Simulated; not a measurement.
Input of the run:

```
crystal:
  lattice:
    - [-3.2849053426, 3.2849053426, 3.2849053426]
    - [3.2849053426, -3.2849053426, 3.2849053426]
    - [3.2849053426, 3.2849053426, -3.2849053426]
  atoms:
    - { symbol: Zn, position: [0.125, 0.75, 0.875] }
    - { symbol: Zn, position: [0.625, 0.375, 0.25] }
    - { symbol: Zn, position: [0.75, 0.875, 0.125] }
    - { symbol: Zn, position: [0.875, 0.125, 0.75] }
    - { symbol: Zn, position: [0.375, 0.25, 0.625] }
    - { symbol: Zn, position: [0.25, 0.625, 0.375] }
    - { symbol: O, position: [0.75, 0.375, 0.625] }
    - { symbol: O, position: [0.125, 0.875, 0.25] }
    - { symbol: O, position: [0.25, 0.125, 0.875] }
    - { symbol: O, position: [0.375, 0.625, 0.75] }
    - { symbol: O, position: [0.875, 0.25, 0.125] }
    - { symbol: O, position: [0.625, 0.75, 0.375] }
basis:
  ecutwfc: 420
kpoints:
  mp_grid: { grid: [8, 8, 8] }
  band_path:
    path:
      - [[0.0, 0.0, 0.0], [0.5, -0.5, 0.5], [0.0, 0.0, 0.5], [0.0, 0.0, 0.0], [0.25, 0.25, 0.25], [0.5, -0.5, 0.5]]
      - [[0.25, 0.25, 0.25], [0.0, 0.0, 0.5]]
    npoints: 10
hamiltonian:
  xc: pbe
scf:
  occupations: { method: gaussian, width: 0.02 }
  n_extra_bands: 30
output:
  forces: true
  stress: true
  eigenvalues: true
  populations: true
  dos: { projected: true, de: 0.02, nscf_kmesh: { grid: [12, 12, 12] } }
  bader: false
  write_density: true
  write_potential: true
  elf: true
  volumetric_format: npy
```

Run as:
```bash
dft run input.yaml --threads 1 --pin off --max-ram 2560MiB --backend cpu --events-out ev --progress --plain --runs-dir out
```

What will the band structure and density of states look like? The path is Γ–H–N–Γ–P–H|P–N.

The material is gapped. The gap along this path is 0.44 eV and direct: both edges lie at Γ. Three bands meet at the valence-band top at Γ: it is triply degenerate (spin aside). The top valence band spans 1.0 eV and the lowest conduction band 4.7 eV. The direct gaps are 4.12 eV at N, 4.85 eV at P and 0.44 eV at Γ.

The structure is an invented one, so it need not be a known or stable phase.

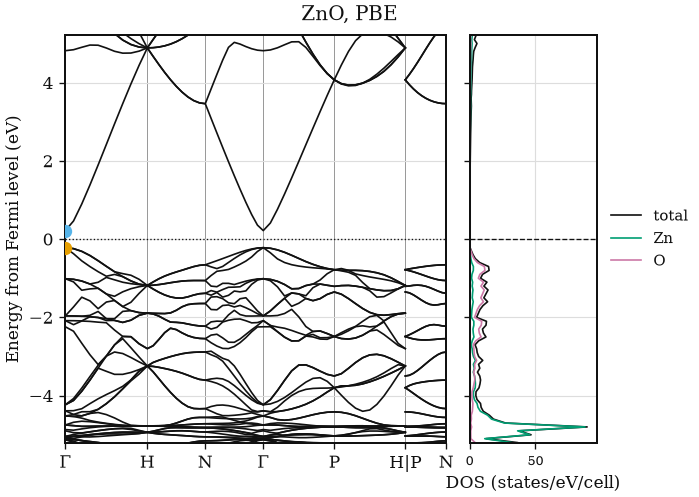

Band structure and density of states. Energies are counted from the Fermi level. The partial curves are projected on Löwdin-orthogonalised atomic shells.

Time and hardware: the PBE single point behind this (12 atoms in its input) took 2.3 min of wall time on one thread of Intel Xeon, with a peak memory of 0.79 GiB. The host was shared, and the program was a development build.
